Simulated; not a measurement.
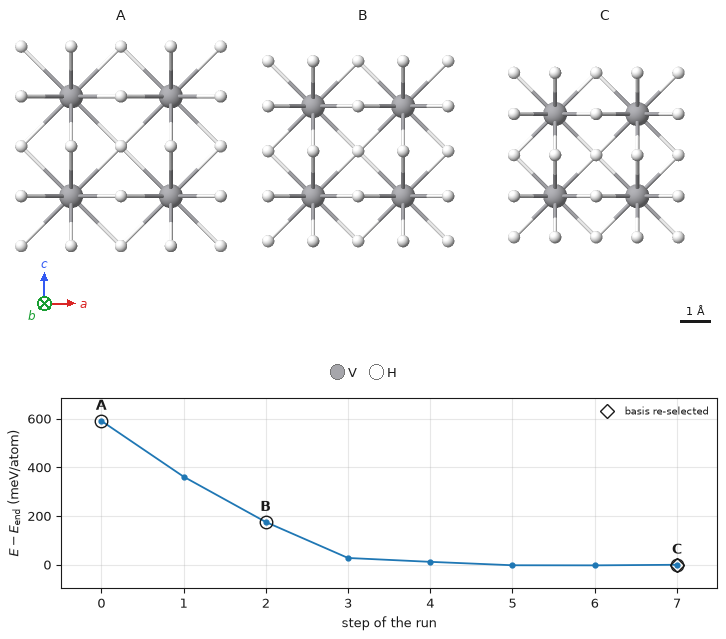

Frames of a relaxation of solid VH3 (a generated structure, set up in Pm-3m) (coarse preliminary run), marked on the history of the run. Style: ball-and-stick. Shown: the cell of the calculation, along the b axis.

The calculation used an electronic-structure code, DFT PBE, scalar-relativistic, plane waves, PAW. Settings: plane-wave cutoff 420 eV; k-point mesh 6 × 6 × 6; occupations gaussian; smearing width 0.1 eV; collinear spin; cell and atoms relaxed; force threshold 0.04 eV/Å; at most 70 steps.

Describe the path.

Over 6 accepted moves (7 points after the start) the energy falls by 591 meV per atom. All forces vanish by symmetry, so only the cell relaxes. The pressure goes from −27.67 to 0.01 GPa. The SCF was repeated once at an unchanged geometry on a basis and grid sized afresh for the cell, which shifted the energy by 2.4 meV per atom at most. The atoms keep their places relative to the cell (all moves are under 0.005 Å). The drawn cell changes as follows: a = b = c 3.366 → 2.774 Å (−17.6 %); the volume changes by −44.0 %. Among the contacts that change: V–V 3.366 → 2.774 Å, H–V 2.380 → 1.961 Å. The space group stays Pm-3m (No. 221). Cost: 15 s on 1 thread of Arm Neoverse V1 (shared host), peak memory 0.29 GiB. Energy changes below include the shifts from bases selected anew. From step 0 to 2: volume −26.5 %, energy −416 meV per atom. From step 2 to 7: volume −23.9 %, energy −176 meV per atom.

```json
{"step": "0", "E − E(0), meV/atom": "0.00", "pressure, GPa": "-27.67", "volume, Å³/atom": "9.530", "note": ""}
{"step": "1", "E − E(0), meV/atom": "-229.16", "pressure, GPa": "-26.83", "volume, Å³/atom": "8.203", "note": ""}
{"step": "2", "E − E(0), meV/atom": "-415.58", "pressure, GPa": "-22.97", "volume, Å³/atom": "7.006", "note": ""}
{"step": "3", "E − E(0), meV/atom": "-563.33", "pressure, GPa": "-14.68", "volume, Å³/atom": "5.931", "note": ""}
{"step": "4", "E − E(0), meV/atom": "-579.20", "pressure, GPa": "13.81", "volume, Å³/atom": "4.972", "note": ""}
{"step": "5", "E − E(0), meV/atom": "-593.25", "pressure, GPa": "-1.76", "volume, Å³/atom": "5.394", "note": ""}
{"step": "6", "E − E(0), meV/atom": "-593.64", "pressure, GPa": "0.10", "volume, Å³/atom": "5.335", "note": ""}
{"step": "7", "E − E(0), meV/atom": "-591.28", "pressure, GPa": "0.01", "volume, Å³/atom": "5.335", "note": "same geometry, new basis"}
```
